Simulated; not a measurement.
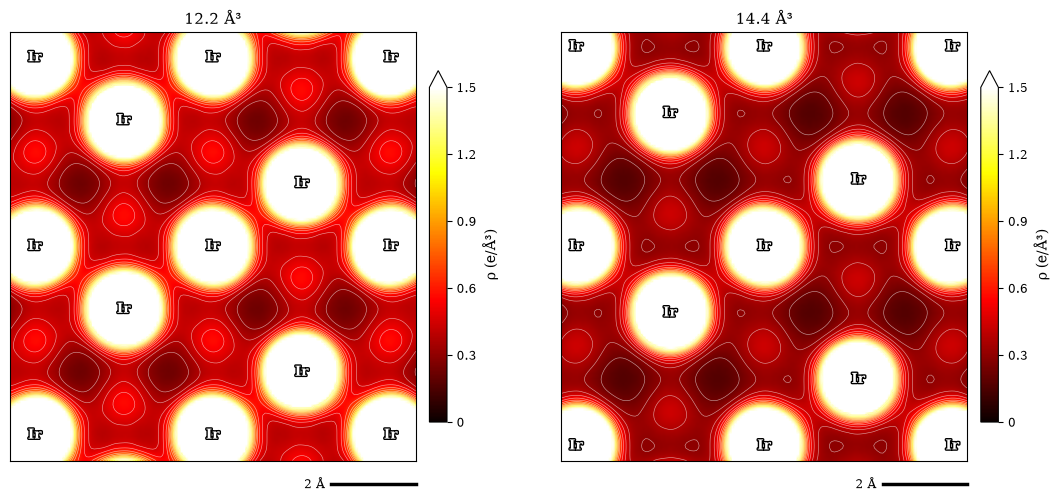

Ir. The valence electron density of cells scaled evenly to different volumes (given per atom above each panel), on the (110) plane of each (indices in the axes of the cell below), at one length scale and on one colour scale.

A generated structure, not necessarily the stable one; computed without spin polarisation.

The calculation used an electronic-structure code, DFT, LDA (PW92), plane waves (420 eV) with PAW, scalar-relativistic.

In a PAW calculation such maps are meaningful between the atoms, not at the nuclei.

The largest cell:

```yaml
crystal:
  lattice:
    - [2.73249, 0.00000, 0.00000]
    - [-1.36624, 2.36641, 0.00000]
    - [0.00000, 0.00000, 8.92713]
  atoms:
    - { symbol: Ir, position: [0.00000, 0.00000, 0.00000] }
    - { symbol: Ir, position: [0.00000, 0.00000, 0.50000] }
    - { symbol: Ir, position: [0.33333, 0.66667, 0.25000] }
    - { symbol: Ir, position: [0.66667, 0.33333, 0.75000] }
```

| volume (Å³/atom) | Ir–Ir contact in the plane (Å) | ρ at its midpoint (e/Å³) | pressure (GPa) | 
| --- | --- | --- | --- |
| 12.21 | 2.585 | 0.572 | 70.4 | 
| 12.77 | 2.624 | ? | ? | 
| 14.43 | 2.733 | 0.438 | −14.4 | 

What values belong in the row with question marks?

Answer. Over the known rows ln ρ falls by 1.80 per Å of Ir–Ir distance (the line through the two), which gives 0.533 e/Å³ at 2.624 Å; the calculation gives 0.533 e/Å³. For the pressure, a straight line in volume between the neighbouring rows gives 49.0 GPa; the calculation gives 41.1, lower because pressure rises ever faster on compression.

Run times: 3 timed runs behind this (inputs of 4 atoms) needed 4.1 to 4.6 s of wall time each, on 2 threads (processor not recorded). The program was a development build.
